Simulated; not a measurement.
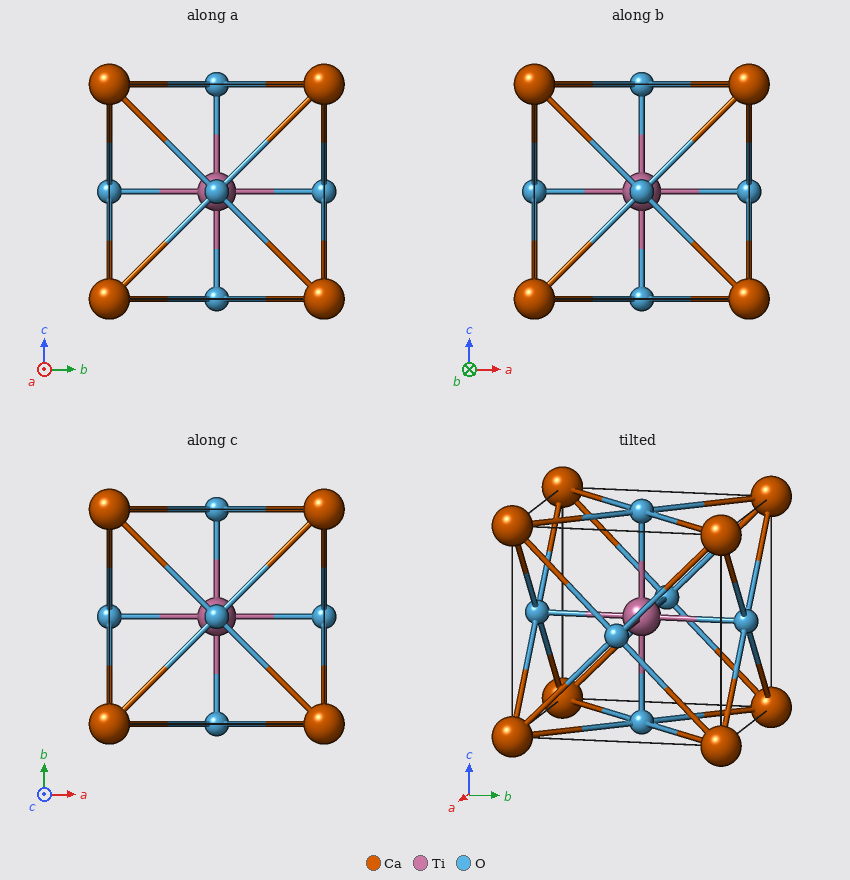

Ball-and-stick representation of a periodic structure, projected along the a axis, along the b axis, along the c axis and slightly off an axis. The wireframe shows the conventional unit cell.

Lattice parameters: a = 3.882 Å, b = 3.882 Å, c = 3.882 Å, α = 90.00°, β = 90.00°, γ = 90.00°. Put a along x and b in the xy plane.

> Record the structure as a POSCAR file.

```
Ca Ti O
1.0
     3.882    0.000    0.000
     0.000    3.882    0.000
     0.000    0.000    3.882
Ca Ti O
1 1 3
Direct
  0.0000 0.0000 0.0000
  0.5000 0.5000 0.5000
  0.5000 0.5000 0.0000
  0.5000 0.0000 0.5000
  0.0000 0.5000 0.5000
```

Provenance: a structure type filled with these elements by a generator (whether the compound takes this form wasn't checked). Atoms and cell were optimised with DFT, PBE, plane waves, PAW.

Run time: the PBE relaxation behind this (5 atoms in its input) took 6 s of wall time on 2 threads of AMD EPYC 7R13 (Zen 3), with a peak memory of 0.59 GiB. The host was shared with other jobs. The program was a development build.
